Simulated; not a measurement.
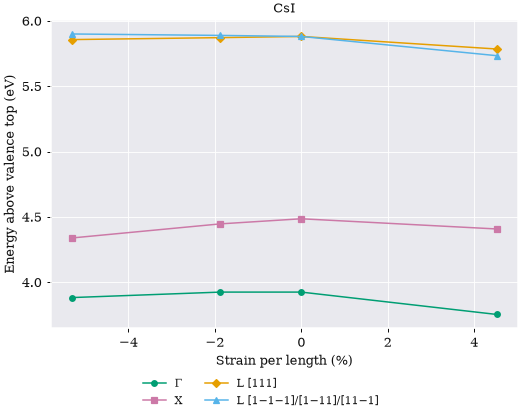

Lowest conduction level at each named k point, counted from the valence-band top at Γ.

System: rocksalt CsI, space group Fm-3m, 2 atoms in the primitive cell, relaxed with r2SCAN; unstrained, cubic a = 7.786 Å. The cell is strained biaxially in the (111) plane; the length along [111] is relaxed again with r2SCAN. Points keep the names of the unstrained cell; those that the strain makes unlike carry their directions on the cubic axes x, y, z. Level of theory: PBE, built-in PAW set, no spin polarisation, no spin-orbit coupling, 6×6×6 k mesh, 420 eV cutoff, Fermi-Dirac smearing of 0.02 eV.

How does the strain split the L points of the conduction band?

Answer. Unstrained, the L points are equivalent. At −5.31 % the lowest conduction level is 5.86 eV at L [111] and 5.90 eV at L [1−1−1]/[1−11]/[11−1] above the valence top, a splitting of 0.04 eV, or 8 meV for each 1 % of strain on average.

Which of these conduction levels is lowest, and does that change?

Answer. The lowest is the one at Γ, over the whole range, so among these points the gap stays direct.

The values:
```
 strain  Γ (eV)  X (eV)  L [111] (eV)  L [1−1−1]/[1−11]/[11−1] (eV)
−5.31 %    3.88    4.34          5.86                          5.90
−1.87 %    3.92    4.45          5.87                          5.89
    0 %    3.92    4.49          5.88                          5.88
+4.52 %    3.75    4.41          5.79                          5.73
```

The strain splits the threefold valence top at Γ, and levels count from its highest part. Spin-orbit coupling is left out, which matters for Cs and I. LDA, GGA and most meta-GGA functionals understate gaps. The usual form of CsI is CsCl-type.

Timing: 4 timed runs behind this (PBE single point; inputs of 2 atoms) took 0.74 to 3.5 s of wall time each, on 4 threads of Arm Neoverse V2 (where recorded). Launch command of the longest: `dft run input.yaml --threads 4 --pin off --max-ram 3686MiB --backend cpu --events-out ev --progress --plain --runs-dir out`. Some hosts were shared, and the program was a development build.
